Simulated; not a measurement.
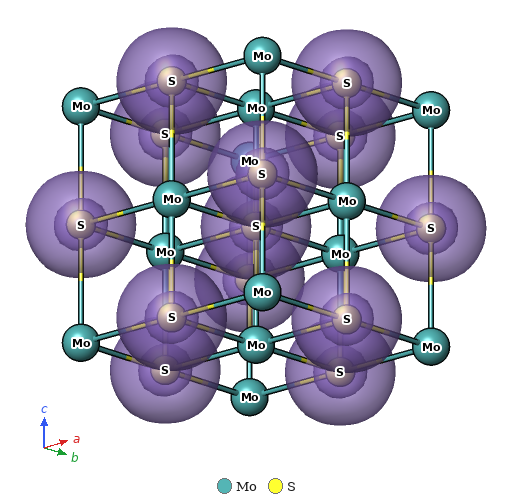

The picture shows: MoS. Isosurface of the electron localisation function at 0.65 (purple), seen at an oblique angle. Core shells and regions of very low density are left out. Sticks mark near contacts.

Space group Fm-3m; started from the rock salt prototype, which need not be the ambient phase; the program warned that a starting moment wasn't kept; spin-polarised, but the moments vanished.

These are results of DFT PBE, scalar-relativistic, plane waves, PAW, not measurements.

Describe the localisation domains.

At this value the surface marks out four regions wrapped around S (the valence shell of each), counted in one cell of 8 atoms. Any copies at cell faces, edges or corners count once. Along the contacts the grid gives the following. Mo–S (2.48 Å): the ELF peaks at about 0.85 in the valence shell of S, 0.8 Å from its nucleus, and is about 0.30 at the midpoint.

Does the calculation give a band gap?

It has no gap at the Fermi level in this calculation; for some compounds with open d or f shells that is a failure of the functional, or of the magnetic order tried, and not a property.

Time and hardware: a run of the PBE single point behind this (2 atoms in its input) took 12 s on one thread of Intel Xeon at 2.7 GHz, with a peak memory of 0.39 GiB. Launch command: `dft run input.yaml --threads 1 --pin off --max-ram 2560MiB --backend cpu --events-out ev --progress --plain --runs-dir out`. The host was shared, and the program was a development build.
